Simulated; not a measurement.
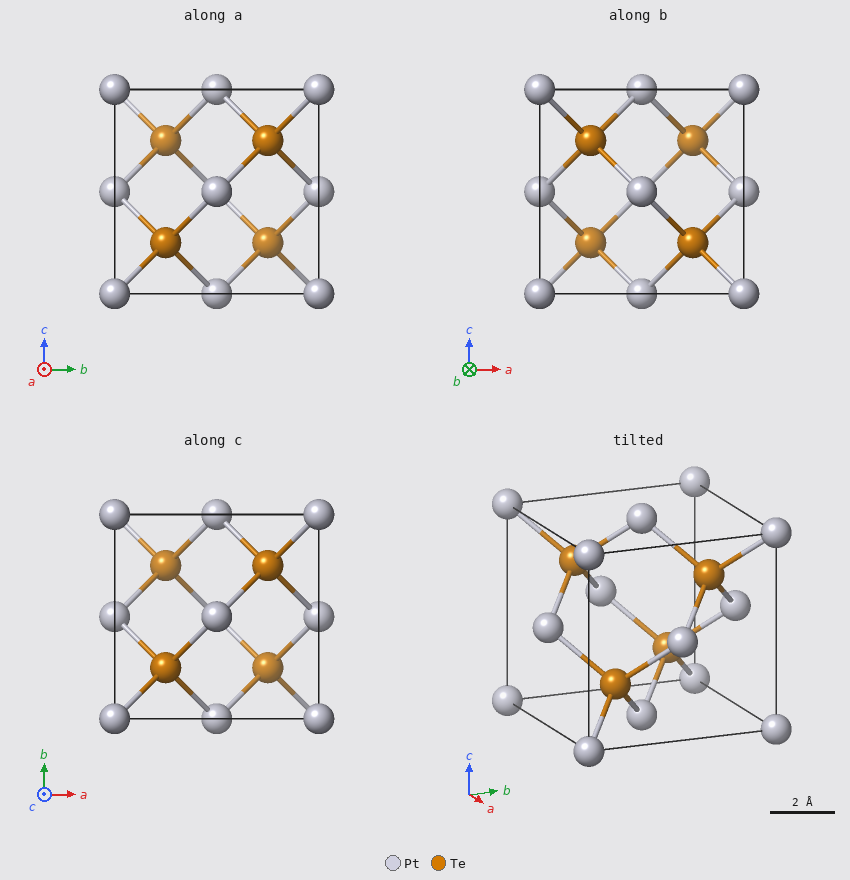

The crystal in a ball-and-stick representation, seen along the a axis, along the b axis, along the c axis and slightly off an axis. One conventional unit cell is outlined, and atoms on its boundary appear in each equivalent place.

Lattice parameters: a = 6.4474 Å, b = 6.4474 Å, c = 6.4474 Å, α = 90.000°, β = 90.000°, γ = 90.000°.

Question: Record the structure as a CIF in P1 with every atom of the cell.

Answer:
```cif
data_structure
_symmetry_space_group_name_H-M 'P 1'
_symmetry_Int_Tables_number 1
_cell_length_a 6.4474
_cell_length_b 6.4474
_cell_length_c 6.4474
_cell_angle_alpha 90.000
_cell_angle_beta 90.000
_cell_angle_gamma 90.000
_cell_volume 268.01
loop_
_atom_site_label
_atom_site_type_symbol
_atom_site_fract_x
_atom_site_fract_y
_atom_site_fract_z
_atom_site_occupancy
Pt1 Pt 0.0000 0.0000 0.0000 1
Te1 Te 0.2500 0.2500 0.7500 1
Pt2 Pt 0.0000 0.5000 0.5000 1
Te2 Te 0.2500 0.7500 0.2500 1
Pt3 Pt 0.5000 0.0000 0.5000 1
Te3 Te 0.7500 0.2500 0.2500 1
Pt4 Pt 0.5000 0.5000 0.0000 1
Te4 Te 0.7500 0.7500 0.7500 1
```

Provenance: a structure type filled with these elements by a generator (whether the compound takes this form wasn't checked). Earlier steps of the study, as a rule a relaxation of our own, may have changed the cell and positions, so they can lie some per cent off the listed ones. A calculation with the program used it as input.

At this level of theory the run's own cell isn't at rest (stretched, at -10 GPa), so its distances can differ from those at equilibrium, the more so the softer the solid.

Cost: the PBE single point behind this (2 atoms in its input) took 4 s of wall time on 2 threads of Arm Neoverse V1, with a peak memory of 0.36 GiB. The command was `dft run input.yaml --threads 2 --pin off --max-ram 2662MiB --backend cpu --events-out ev --progress --plain --runs-dir out`. The host was shared, so the time is rough. The program was a development build.
